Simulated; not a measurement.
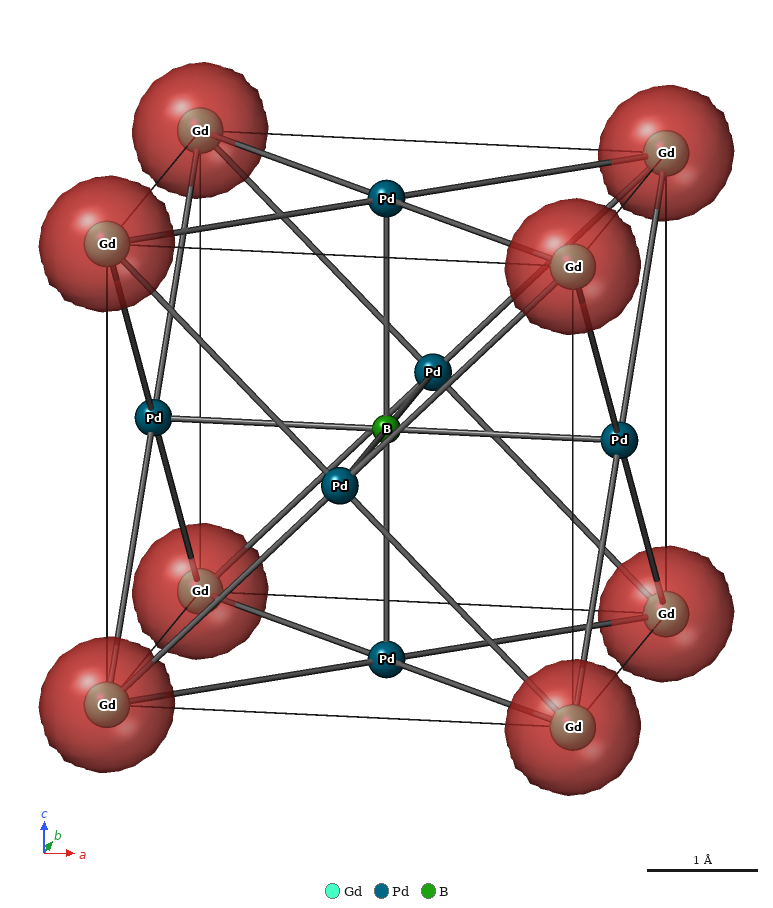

Figure. GdBPd3. Isosurfaces of the spin density at +2 (red) and −2 e/Å³ (blue), seen slightly off an axis. Sticks mark near contacts.

Space group Pm-3m; a generated structure, not necessarily the stable one; spin-polarised.

Theory: DFT PBE, scalar-relativistic, plane waves, PAW.

Core electrons are frozen (PAW), and the valence fields are smoothed inside the atomic spheres.

Where is the spin, and how is it ordered?

The largest spin moments sit on Gd: +6.9 μB in one cell of 5 atoms: parallel main moments, as the calculation's own cell holds one site of this kind. The cell of the calculation (5 atoms) carries 7.1 μB of net spin moment. Only one sign reaches the isovalue.

The PBE cell relaxation behind this (5 atoms in its input) needed 11 s (wall time) on 8 threads of Arm Neoverse V1, with a peak memory of 0.66 GiB. The host was shared with other jobs. The program was a development build.
